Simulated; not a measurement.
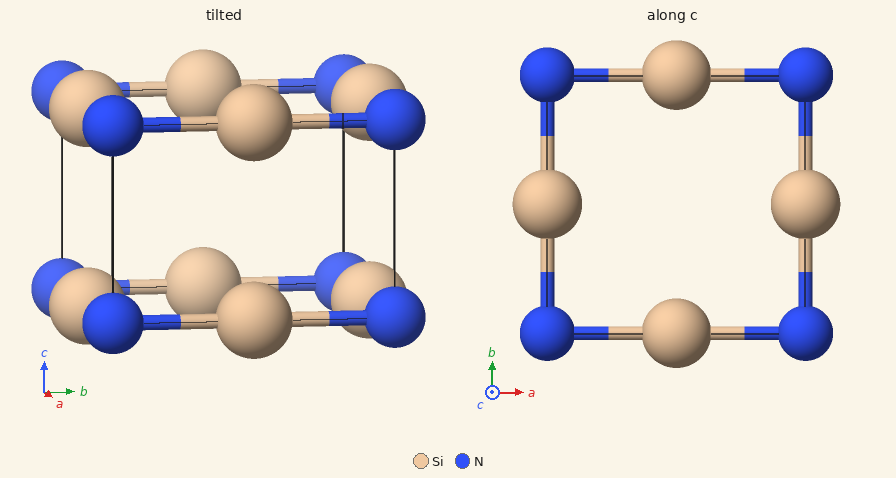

View slightly off an axis and along the c axis, drawn as a ball-and-stick model. The edges of the conventional unit cell are marked. Cell: a = 3.77 Å, b = 3.77 Å, c = 2.62 Å, α = 90.00°, β = 90.00°, γ = 90.00°.

Provenance: a random cell made by a generator, so it need not be a real form of the compound. Earlier steps of the study may have refined or changed the cell and positions. A calculation with the program used it as input.

Question: Give a description of the structure.

Answer: The solid is Si2N. The structure has P4/mmm (No. 123) symmetry and a primitive tetragonal lattice. The cell comprises 1 formula unit: 2 Si, 1 N. Si is linked to two N in a linear arrangement at about 1.9 Å. The neighbours of N are four Si in a square planar arrangement at about 1.9 Å. The contacts within bonding distance build Si2N layers parallel to (001).

Calculation details: DFT PBE, scalar-relativistic, plane waves, PAW; plane waves to 420 eV, 12×12×18 k-points, Gaussian smearing of 0.1 eV, no spin polarisation.

Question: Metal or not?

Answer: No gap: in this calculation bands cross the Fermi level.

Question: What are the atomic charges by Bader's partition?

Answer: Si +1.14 e; N -2.28 e.

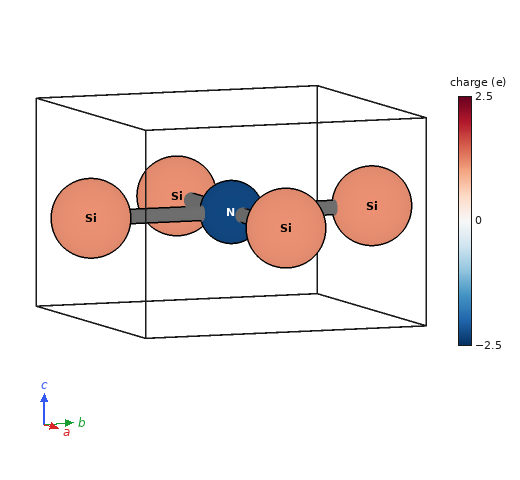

The atoms coloured by those charges. The run's cell of 3 atoms is drawn, so axes and origin can differ from the first picture.

Question: Has the structure come to rest?

Answer: Yes. All forces vanish to within 0.01 eV/Å. The pressure is 0.0 GPa, close to zero.

Cost: the PBE single point behind this (3 atoms in its input) took 51 s (wall time) on one thread of Intel Xeon Platinum 8488C (Sapphire Rapids), with a peak memory of 0.46 GiB. Command: `dft run input.yaml --threads 1 --pin off --max-ram 2048MiB --backend cpu --events-out ev --progress --plain --runs-dir out`. The host was shared, and the program was a development build.
